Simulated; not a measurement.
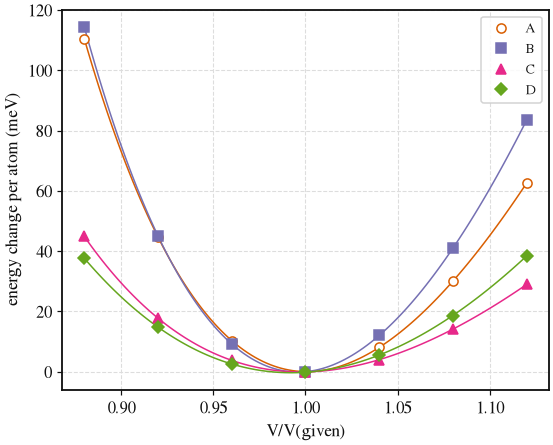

The figure shows the energy change per atom against V/V(given), with one curve for each element, for Au, Co, Hf and Zn (all in space group Fd-3m (No. 227)). The labels are replaced by letters.

Calculation: plane-wave DFT, scalar-relativistic PAW made under PBE with cores redone for the functional, no dispersion; the given relaxed cell is scaled uniformly, energy at zero smearing counts from the unscaled cell, pressure at the given Fermi-Dirac smearing is positive in compression. Level: r2SCAN, no spin polarisation.

wave cutoff 500 eV; smearing width 0.1 eV.

Which letter stands for which compound?

Answer. A: Au; B: Co; C: Zn; D: Hf.

Caveats: held non-magnetic: a magnetic state may lie lower (Co).

Timing: 28 timed runs behind this (r2SCAN equation of state) needed 6.6 to 28 s of wall time each (median 12 s), on one thread of Intel Xeon Platinum 8259CL (Skylake/Cascade Lake). Shared hosts; development build.
